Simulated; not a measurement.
Hg: geometry relaxation

The run: geometry relaxation of Hg (1 atom in the cell). Method and program: DFT, LDA, PAW with the program's default frozen-core files, scalar-relativistic, no spin polarisation.

The structure was built on a prototype by a generator; it need not be a known phase. Its volume is 0.51 times that of the source entry. It belongs to a series of runs on one base structure; here: sc relaxed under pressure, PAW files.

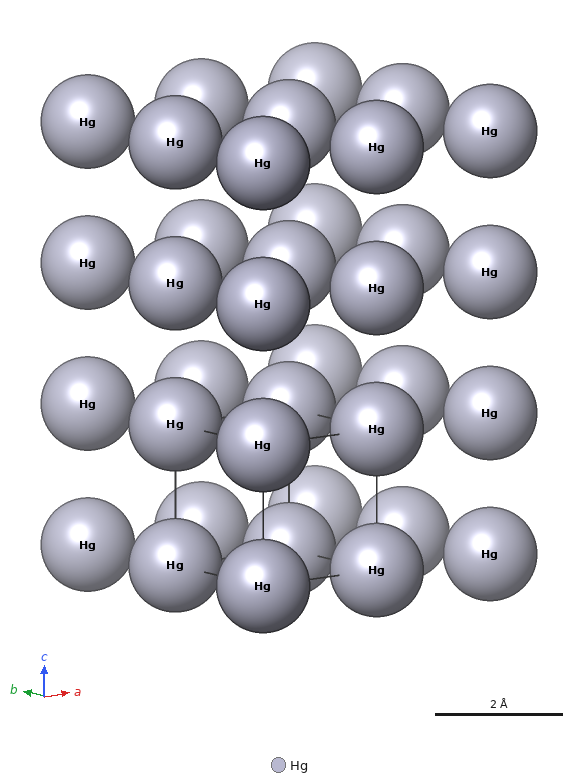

Fig. 1: The input geometry (spheres-only view of the cell of the calculation, repeated 2 × 2 × 3, seen at an oblique angle). An atom can appear more than once, as a periodic image.

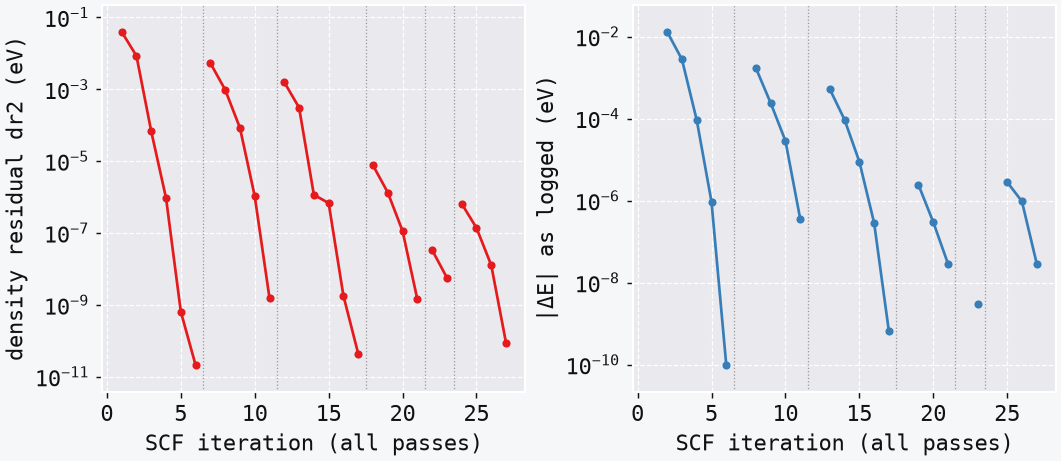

Fig. 2: Convergence of the self-consistent field: density residual dr2 and size of the energy change against the SCF iteration. The dotted lines part the SCF passes of the relaxation: geometry steps, rejected trials and re-solves on a re-selected basis. The 6 passes take 2 to 6 iterations each, 27 in all.

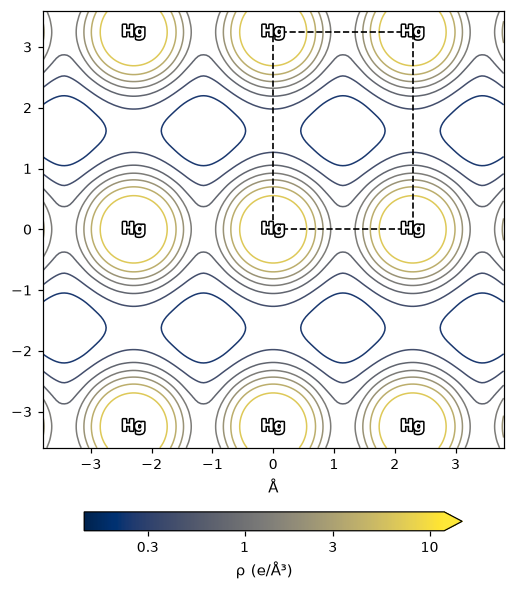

Fig. 3: Valence electron density on the (011) plane of the conventional cell. The section cuts through Hg sites. Hg–Hg (2.29 Å): the density is about 0.92 e/Å³ at the midpoint. Away from the nuclei the density in this plane falls to 0.14 e/Å³ at its lowest. Core electrons are frozen (PAW), so the fields are smoothed inside the atomic spheres.

The input and output of the run follow.

## The input
```yaml
crystal:
  lattice:
    - [2.2593454296, 0.0, 0.0]
    - [0.0, 2.2593454296, 0.0]
    - [0.0, 0.0, 2.2593454296]
  atoms:
    - { symbol: Hg, position: [0.0, 0.0, 0.0] }
kpoints:
  mp_grid: { grid: [17, 17, 17] }
scf:
  occupations: { method: fermi_dirac, width: 0.08 }
hamiltonian:
  xc: lda
  pseudopotentials: { kind: paw }
output:
  forces: true
  stress: true
  eigenvalues: true
  write_density: true
  write_potential: true
  elf: true
  volumetric_format: npy
relax:
  f_tol: 0.005
  max_steps: 40
  cell: { p_target: 300.0, stress_tol: 0.15 }
```

Launch command:
```bash
dft run input.yaml --threads 1 --pin off --max-ram 3584MiB --backend cpu --events-out ev --progress --plain --runs-dir out
```

## Log
```
Engine: dft, aarch64-unknown-linux-gnu
Pseudopotentials: kind: paw
Pseudopotential: Hg, paw, valence charge 20, recommended cutoff 420 eV (normal), Hg.paw
Functional definition: SPW92
  exchange = slater_x
  correlation = pw_c
Crystal: 1 atoms, lattice volume = 11.533 Å³
Basis set: ecut = 420 eV, 251 PW (Γ)
Bands: 14, of which v1, the nominal top of the filled ones, is band 10 counted from 1 (9 counted from 0)
Symmetry: 48 space group operations
Space group: Pm-3m (ITA 221), of the structure as read, at distance tolerance 2.3e-5 Å
k-points: 165 of 4913
Non-local potential: Hg, projectors of the file, l = 0: 3, l = 1: 2, l = 2: 2, l = 3: 1
PAW form: soft (Blöchl's): semilocal exchange-correlation on the pseudo side does not see the compensation charge
PAW frozen core: Hg, regenerated for the run's functional, and the local potential with it (the file was generated under x = pbe(κ = 0.804, μ = 0.2195149727645171), c = pbe(β = 0.06672455060314922))
PAW one-centre angular grid: Hg, 590 points (default); XC on 64 Gauss nodes
Initial density: superposition of atomic densities (neutral atoms: chi_scale 0, normalization atom), corrected by the library's trained network
Initial wavefunctions: pseudopotential atomic-orbital guess
Functional: x = slater, c = lda
SCF iter   1: F=—  HF=-13515.940600 eV  |F-HF|=—  |Δ(HF+E_count)|=         —  Δρ=2.13e-2  dr2=3.97e-2  ethr=1.77e-3  ⟨swp⟩=5.0  Hψ=12013  notcnv=0
preconditioner: auto → none  [metal: Δε(μ)=0.066 eV  Ē_g=22.955 eV  σ=0.080 eV  W_gap=0.20  n_scr=6 (ndim 8)  ℏωp=37.9 eV  f_vac=0.000  D(μ)=0.49/eV (n_scr^D=0)  sad-step TF]
SCF iter   2: F=—  HF=-13515.927581 eV  |F-HF|=—  |Δ(HF+E_count)|=   1.30e-2  Δρ=9.93e-3  dr2=8.48e-3  ethr=1.98e-4  ⟨swp⟩=1.9  Hψ=4023  notcnv=0  defer=7
SCF iter   3: F=—  HF=-13515.924808 eV  |F-HF|=—  |Δ(HF+E_count)|=   2.77e-3  Δρ=1.32e-3  dr2=6.71e-5  ethr=4.24e-5  ⟨swp⟩=2.0  Hψ=3391  notcnv=0  defer=7
SCF iter   4: F=—  HF=-13515.924900 eV  |F-HF|=—  |Δ(HF+E_count)|=   9.18e-5  Δρ=1.57e-4  dr2=9.39e-7  ethr=3.36e-7  ⟨swp⟩=2.4  Hψ=4039  notcnv=0  defer=7
iter 5 did not close the SCF: its close was put off for the readings that it lacked (scf_convergence_deferred on its scf_iter line)
SCF iter   5: F=-13515.924901 eV  HF=-13515.924901 eV  |F-HF|=3.86e-10  |Δ(HF+E_count)|=   9.31e-7  Δρ=3.52e-6  dr2=6.48e-10  ethr=4.69e-9  ⟨swp⟩=2.7  Hψ=4064  notcnv=0  defer=7
SCF iter   6: F=-13515.924901 eV  HF=-13515.924901 eV  |F-HF|=1.09e-11  |Δ(HF+E_count)|=  9.64e-11  Δρ=5.08e-7  dr2=2.10e-11  ethr=3.24e-12  ⟨swp⟩=4.6  Hψ=12021  notcnv=0
SCF 1 converged in 6 iterations: F = -13515.924901 eV  dr2 = 2.10e-11
  greatest PAW one-centre occupation: 1.000 electrons in one spin orbital (limit 2), on the Hg atom at site 0 (counted from 0), in its partial waves of l = 1
relax step   1: F+E_penalty+E_count = -13515.92490054 eV  Δ(F+E_penalty+E_count) = +0.000e0 eV  max|allowed force component| = 0.000e0 eV/Å  Δτ_max = 0.0000 Å  P = +364.215 GPa  Ω = 11.533 Å³  (6 SCF iters, accepted)
Crystal: 1 atoms, lattice volume = 13.303 Å³
Initial density: handed on by an earlier stage of this run
Initial wavefunctions: those handed on with the density
iter 1 solved again at ethr=2.73e-5 eV; its pass at ethr=3.10e-3 eV (dr2=5.45e-3 eV) is discarded
SCF iter   1: F=—  HF=-13518.933297 eV  |F-HF|=—  |Δ(HF+E_count)|=         —  Δρ=1.17e-2  dr2=5.36e-3  ethr=2.73e-5  ⟨swp⟩=1.0  Hψ=15531  notcnv=0
preconditioner: auto → none  [metal: Δε(μ)=0.041 eV  Ē_g=21.264 eV  σ=0.080 eV  W_gap=0.13  n_scr=6 (ndim 8)  ℏωp=35.3 eV  f_vac=0.000  D(μ)=0.39/eV (n_scr^D=0)]
SCF iter   2: F=—  HF=-13518.931584 eV  |F-HF|=—  |Δ(HF+E_count)|=   1.71e-3  Δρ=4.93e-3  dr2=9.69e-4  ethr=2.68e-5  ⟨swp⟩=2.0  Hψ=3681  notcnv=0
SCF iter   3: F=—  HF=-13518.931344 eV  |F-HF|=—  |Δ(HF+E_count)|=   2.40e-4  Δρ=9.79e-4  dr2=8.41e-5  ethr=4.84e-6  ⟨swp⟩=2.0  Hψ=3572  notcnv=0
SCF iter   4: F=—  HF=-13518.931316 eV  |F-HF|=—  |Δ(HF+E_count)|=   2.87e-5  Δρ=1.10e-4  dr2=1.06e-6  ethr=4.20e-7  ⟨swp⟩=2.5  Hψ=3716  notcnv=0
SCF iter   5: F=-13518.931316 eV  HF=-13518.931316 eV  |F-HF|=8.53e-10  |Δ(HF+E_count)|=   3.58e-7  Δρ=5.53e-6  dr2=1.53e-9  ethr=5.00e-10  ⟨swp⟩=8.1  Hψ=14992  notcnv=0
SCF 2 converged in 5 iterations: F = -13518.931316 eV  dr2 = 1.53e-9
  greatest PAW one-centre occupation: 1.000 electrons in one spin orbital (limit 2), on the Hg atom at site 0 (counted from 0), in its partial waves of l = 0
relax step   2: F+E_penalty+E_count = -13518.93131607 eV  Δ(F+E_penalty+E_count) = -3.006e0 eV  max|allowed force component| = 0.000e0 eV/Å  Δτ_max = 0.0000 Å  P = +198.392 GPa  Ω = 13.303 Å³  energy of the carried Pulay correction = -1.696e-3 eV  (5 SCF iters, dr2 threshold 1.00e-7 eV, rejected (line search))
Crystal: 1 atoms, lattice volume = 12.160 Å³
iter 1 solved again at ethr=7.91e-6 eV; its pass at ethr=3.10e-3 eV (dr2=1.58e-3 eV) is discarded
SCF iter   1: F=—  HF=-13517.203598 eV  |F-HF|=—  |Δ(HF+E_count)|=         —  Δρ=6.81e-3  dr2=1.57e-3  ethr=7.91e-6  ⟨swp⟩=1.1  Hψ=15629  notcnv=0
preconditioner: auto → none  [metal: Δε(μ)=0.088 eV  Ē_g=22.363 eV  σ=0.080 eV  W_gap=0.27  n_scr=6 (ndim 8)  ℏωp=36.9 eV  f_vac=0.000  D(μ)=0.47/eV (n_scr^D=0)]
SCF iter   2: F=—  HF=-13517.203076 eV  |F-HF|=—  |Δ(HF+E_count)|=   5.23e-4  Δρ=3.09e-3  dr2=3.09e-4  ethr=7.84e-6  ⟨swp⟩=1.0  Hψ=2310  notcnv=0
SCF iter   3: F=—  HF=-13517.202982 eV  |F-HF|=—  |Δ(HF+E_count)|=   9.36e-5  Δρ=1.23e-4  dr2=1.16e-6  ethr=1.55e-6  ⟨swp⟩=2.3  Hψ=3577  notcnv=0
SCF iter   4: F=—  HF=-13517.202973 eV  |F-HF|=—  |Δ(HF+E_count)|=   8.91e-6  Δρ=8.35e-5  dr2=6.81e-7  ethr=5.82e-9  ⟨swp⟩=2.0  Hψ=3701  notcnv=0
SCF iter   5: F=—  HF=-13517.202973 eV  |F-HF|=—  |Δ(HF+E_count)|=   2.86e-7  Δρ=5.68e-6  dr2=1.79e-9  ethr=3.40e-9  ⟨swp⟩=2.1  Hψ=3387  notcnv=0
SCF iter   6: F=-13517.202973 eV  HF=-13517.202973 eV  |F-HF|=2.91e-11  |Δ(HF+E_count)|=  6.46e-10  Δρ=1.02e-6  dr2=4.38e-11  ethr=1.00e-12  ⟨swp⟩=5.3  Hψ=9483  notcnv=0
SCF 3 converged in 6 iterations: F = -13517.202973 eV  dr2 = 4.38e-11
relax step   3: F+E_penalty+E_count = -13517.20297278 eV  Δ(F+E_penalty+E_count) = -1.278e0 eV  max|allowed force component| = 0.000e0 eV/Å  Δτ_max = 0.0000 Å  P = +292.637 GPa  Ω = 12.160 Å³  energy of the carried Pulay correction = -6.290e-4 eV  (6 SCF iters, accepted)
Crystal: 1 atoms, lattice volume = 12.092 Å³
iter 1 solved again at ethr=4.38e-8 eV; its pass at ethr=3.10e-3 eV (dr2=8.76e-6 eV) is discarded
SCF iter   1: F=—  HF=-13517.078183 eV  |F-HF|=—  |Δ(HF+E_count)|=         —  Δρ=4.73e-4  dr2=7.65e-6  ethr=4.38e-8  ⟨swp⟩=2.1  Hψ=14534  notcnv=0
preconditioner: auto → none  [metal: Δε(μ)=0.083 eV  Ē_g=22.448 eV  σ=0.080 eV  W_gap=0.25  n_scr=6 (ndim 8)  ℏωp=37.0 eV  f_vac=0.000  D(μ)=0.47/eV (n_scr^D=0)]
SCF iter   2: F=—  HF=-13517.078180 eV  |F-HF|=—  |Δ(HF+E_count)|=   2.42e-6  Δρ=1.99e-4  dr2=1.34e-6  ethr=3.83e-8  ⟨swp⟩=2.0  Hψ=3724  notcnv=0
SCF iter   3: F=—  HF=-13517.078180 eV  |F-HF|=—  |Δ(HF+E_count)|=   2.99e-7  Δρ=3.90e-5  dr2=1.14e-7  ethr=6.70e-9  ⟨swp⟩=2.0  Hψ=3580  notcnv=0
SCF iter   4: F=-13517.078180 eV  HF=-13517.078180 eV  |F-HF|=4.46e-10  |Δ(HF+E_count)|=   2.86e-8  Δρ=4.20e-6  dr2=1.43e-9  ethr=5.00e-10  ⟨swp⟩=7.0  Hψ=11370  notcnv=0
SCF 4 converged in 4 iterations: F = -13517.078180 eV  dr2 = 1.43e-9
relax step   4: F+E_penalty+E_count = -13517.07817981 eV  Δ(F+E_penalty+E_count) = +1.248e-1 eV  max|allowed force component| = 0.000e0 eV/Å  Δτ_max = 0.0000 Å  P = +299.557 GPa  Ω = 12.092 Å³  energy of the carried Pulay correction = -5.628e-4 eV  (4 SCF iters, dr2 threshold 1.00e-7 eV, accepted)
Crystal: 1 atoms, lattice volume = 12.088 Å³
iter 1 solved again at ethr=2.02e-10 eV; its pass at ethr=3.10e-3 eV (dr2=4.04e-8 eV) is discarded
SCF iter   1: F=—  HF=-13517.070129 eV  |F-HF|=—  |Δ(HF+E_count)|=         —  Δρ=3.18e-5  dr2=3.37e-8  ethr=2.02e-10  ⟨swp⟩=2.1  Hψ=14522  notcnv=0
preconditioner: auto → none  [metal: Δε(μ)=0.082 eV  Ē_g=22.453 eV  σ=0.080 eV  W_gap=0.25  n_scr=6 (ndim 8)  ℏωp=37.0 eV  f_vac=0.000  D(μ)=0.47/eV (n_scr^D=0)]
SCF iter   2: F=-13517.070129 eV  HF=-13517.070129 eV  |F-HF|=4.00e-10  |Δ(HF+E_count)|=   3.06e-9  Δρ=1.36e-5  dr2=5.71e-9  ethr=1.69e-10  ⟨swp⟩=6.1  Hψ=10527  notcnv=0
SCF 5 converged in 2 iterations: F = -13517.070129 eV  dr2 = 5.71e-9
relax step   5: F+E_penalty+E_count = -13517.07012880 eV  Δ(F+E_penalty+E_count) = +8.051e-3 eV  max|allowed force component| = 0.000e0 eV/Å  Δτ_max = 0.0000 Å  P = +300.003 GPa  Ω = 12.088 Å³  energy of the carried Pulay correction = -5.586e-4 eV  (2 SCF iters, dr2 threshold 1.00e-7 eV, accepted)
Initial wavefunctions: pseudopotential atomic-orbital guess (no wavefunctions were taken with the density)
iter 1 solved again at ethr=9.77e-9 eV; its pass at ethr=3.10e-3 eV (dr2=1.95e-6 eV) is discarded
SCF iter   1: F=—  HF=-13517.070648 eV  |F-HF|=—  |Δ(HF+E_count)|=         —  Δρ=3.38e-4  dr2=6.55e-7  ethr=9.77e-9  ⟨swp⟩=3.1  Hψ=18320  notcnv=0
SCF iter   2: F=—  HF=-13517.070651 eV  |F-HF|=—  |Δ(HF+E_count)|=   2.83e-6  Δρ=1.67e-4  dr2=1.39e-7  ethr=3.27e-9  ⟨swp⟩=2.1  Hψ=3961  notcnv=0
SCF iter   3: F=—  HF=-13517.070652 eV  |F-HF|=—  |Δ(HF+E_count)|=   9.50e-7  Δρ=3.15e-5  dr2=1.27e-8  ethr=6.93e-10  ⟨swp⟩=1.0  Hψ=2318  notcnv=0
SCF iter   4: F=-13517.070652 eV  HF=-13517.070652 eV  |F-HF|=3.11e-10  |Δ(HF+E_count)|=   2.90e-8  Δρ=3.13e-6  dr2=8.77e-11  ethr=1.00e-12  ⟨swp⟩=4.3  Hψ=11629  notcnv=0
SCF 6 converged in 4 iterations: F = -13517.070652 eV  dr2 = 8.77e-11
relax step   6: F+E_penalty+E_count = -13517.07065177 eV  Δ(F+E_penalty+E_count) = -5.230e-4 eV  max|allowed force component| = 0.000e0 eV/Å  Δτ_max = 0.0000 Å  P = +299.983 GPa  Ω = 12.088 Å³  stress off target by 1.69e-2 GPa  SCF on the basis re-selected at this cell (its energy is not comparable with the rows above)  (4 SCF iters)
basis re-selected at this cell: Δ(F+E_penalty+E_count) = -5.230e-4 eV, ΔP = -0.020 GPa vs the last step (what re-selecting the basis moved, of the pressure what is left beyond the Pulay correction that the steps carried, after the strain that the cell walked since its last selection, with what the two solves' SCF thresholds leave and, on support functions, any second-order correction that the steps lacked; it is no measure of the basis error at this ecutwfc). This SCF's stress stands 1.69e-2 GPa from its target on what of the cell is left free (relax.cell.stress_tol is 1.50e-1 GPa) and its largest allowed force component is 0.00e0 eV/Å (relax.f_tol is 5.00e-3 eV/Å): within both
SCF converged after 4 iterations
Free energy (F): -13517.070652 eV
Harris-Foulkes:  -13517.070652 eV  (|F-HF|=3.11e-10)
Internal energy: -13517.061186 eV  (E = F + TS)
E sigma→0 (E₀):  -13517.065919 eV
Entropy (-TS):   -0.009465 eV (-9.465 meV/atom)
Fermi energy:    35.296338 eV
--- Per-component energies (eV) ---
  E_band       = -70.350908
  E_kinetic    = 631.873043
  E_local      = -1507.605401  (includes V_loc(G=0)·N_el)
  E_nonlocal   = 78.959785
  E_hartree    = 725.614447
  E_xc         = -229.121217
  E_vxc        = -275.267824  (∫ρ·V_xc dr)
  E_paw        = -9656.915112  (= ΣΔE_a)
  E_vpaw       = -449.540276  (= ΣTr[D̂ρ^β])
  E_aug_tail   = 0.000874  (compensation charges beyond the density's cutoff)
  E_ewald      = -3560.443697
  E_core_change = 0.576093  (= ΣΔE_core)
  E_smearing   = -0.009465  (= −TS)
  E_closure    = -0.000000  (closes the sum)
  Σ components = -13517.070652   (vs F -13517.070652, Δ=0.00e0)
--- Forces (eV/Å), atoms counted from 1 ---
  atom   1  Hg     0.00000000    -0.00000000    -0.00000000
  max |Σ_I F_I| component: 3.29e-32 eV/Å
--- Stress (GPa, compression-positive) ---
      299.983069       0.000000      -0.000000
        0.000000     299.983069      -0.000000
       -0.000000      -0.000000     299.983069
  P = ⅓ Tr σ = 299.9831 GPa (2999.831 kbar)
--- Band table (eV; the first three rows and the last of 165) ---
  k-point 0: bands = ["-83.9143", "-31.8708", "-31.8708", "-31.8708", "17.2636", "18.8699", "18.8699", "27.5925", "27.5925", "27.5925", "47.4953", "47.4953", "47.4953", "55.7151"]
  k-point 1: bands = ["-83.9118", "-31.9081", "-31.8677", "-31.8677", "17.3985", "18.8951", "19.0117", "27.4570", "27.4570", "27.6030", "46.6396", "47.7385", "47.7385", "56.2784"]
  k-point 2: bands = ["-83.9046", "-32.0144", "-31.8590", "-31.8590", "17.7450", "18.9682", "19.4790", "27.0835", "27.0835", "27.6333", "44.7664", "48.4257", "48.4257", "54.7183"]
  k-point 164: bands = ["-83.6959", "-32.6817", "-32.6809", "-32.6809", "20.1478", "20.1881", "20.1881", "30.0605", "30.0605", "39.5925", "41.5628", "42.4016", "42.4016", "53.1500"]
--- Relaxed structure (5 steps of the walk, 4 accepted, 1 SCFs on fresh bases) ---
  F+E_penalty+E_count = -13517.07065177 eV   max|allowed force component| = 0.000e0 eV/Å   (the final SCF, on the basis selected at the relaxed cell)
  cell:  # Å, volume = 12.0878 Å³
    - [2.294999235986056, 5.007417855406813e-33, -1.5407439555097887e-33]
    - [5.007417855406813e-33, 2.294999235986056, 1.2839532962581574e-34]
    - [-1.5407439555097887e-33, 1.2839532962581574e-34, 2.294999235986056]
  atoms:
    - { symbol: Hg, position: [0.0, 0.0, 0.0] }
```

## File rho_z.tsv
```
# z_ang	rho[e/angstrom^3]
# format = dft-planar-average/11
# lattice	2.294999236	0.000000000	-0.000000000
# lattice	0.000000000	2.294999236	0.000000000
# lattice	-0.000000000	0.000000000	2.294999236
# sites	1
# site	80	0.000000000	0.000000000	0.000000000
0.000000	3.502712e0
0.143437	3.297859e0
0.286875	2.755806e0
0.430312	2.048892e0
0.573750	1.369567e0
0.717187	8.535103e-1
0.860625	5.504583e-1
1.004062	4.179761e-1
1.147500	3.820992e-1
1.290937	4.179761e-1
1.434375	5.504583e-1
1.577812	8.535103e-1
1.721249	1.369567e0
1.864687	2.048892e0
2.008124	2.755806e0
2.151562	3.297859e0
```

## Trajectory as extended XYZ (Å, eV, eV/Å), 6 frames, from step=1 to step=6
```
1
Lattice="2.2593 0.0000 0.0000 0.0000 2.2593 0.0000 0.0000 0.0000 2.2593" Properties=species:S:1:pos:R:3:forces:R:3 step=1 energy=-13515.92490 pressure_GPa=364.21
Hg    0.0000    0.0000    0.0000    0.0000   0.0000   0.0000
1
Lattice="2.3695 0.0000 0.0000 0.0000 2.3695 0.0000 0.0000 0.0000 2.3695" Properties=species:S:1:pos:R:3:forces:R:3 step=2 energy=-13518.93132 pressure_GPa=198.39 accepted=F
Hg    0.0000    0.0000    0.0000    0.0000   0.0000   0.0000
1
Lattice="2.2995 0.0000 0.0000 0.0000 2.2995 0.0000 0.0000 0.0000 2.2995" Properties=species:S:1:pos:R:3:forces:R:3 step=3 energy=-13517.20297 pressure_GPa=292.64
Hg    0.0000    0.0000    0.0000    0.0000   0.0000   0.0000
1
Lattice="2.2953 0.0000 0.0000 0.0000 2.2953 0.0000 0.0000 0.0000 2.2953" Properties=species:S:1:pos:R:3:forces:R:3 step=4 energy=-13517.07818 pressure_GPa=299.56
Hg    0.0000    0.0000    0.0000    0.0000   0.0000   0.0000
1
Lattice="2.2950 0.0000 0.0000 0.0000 2.2950 0.0000 0.0000 0.0000 2.2950" Properties=species:S:1:pos:R:3:forces:R:3 step=5 energy=-13517.07013 pressure_GPa=300.00
Hg    0.0000    0.0000    0.0000    0.0000   0.0000   0.0000
1
Lattice="2.2950 0.0000 0.0000 0.0000 2.2950 0.0000 0.0000 0.0000 2.2950" Properties=species:S:1:pos:R:3:forces:R:3 step=6 energy=-13517.07065 pressure_GPa=299.98
Hg    0.0000    0.0000    0.0000    0.0000   0.0000   0.0000
```

## Results in brief

```json
{"quantity": "outcome", "value": "converged"}
{"quantity": "space group (tolerance 0.01 Å)", "value": "Pm-3m (221)"}
{"quantity": "electrons treated", "value": "20"}
{"quantity": "free energy", "value": "−13517.0707 eV"}
{"quantity": "Fermi energy", "value": "35.296 eV"}
{"quantity": "pressure", "value": "299.98 GPa"}
{"quantity": "final volume", "value": "12.09 Å³"}
{"quantity": "largest force (length of the vector) at the end", "value": "under 0.001 eV/Å"}
{"quantity": "final cell", "value": "a = 2.295 Å, b = 2.295 Å, c = 2.295 Å, α = 90.00°, β = 90.00°, γ = 90.00°"}
{"quantity": "hardware", "value": "1 thread of Arm Neoverse V2, 112 GiB of memory available, shared host"}
{"quantity": "wall time", "value": "9 s"}
{"quantity": "peak memory", "value": "0.29 GiB"}
```

## Notes

Spin–orbit coupling is left out, which matters for Hg. The cell was relaxed to the target pressure of the input; what is minimised is then the enthalpy E + pV.
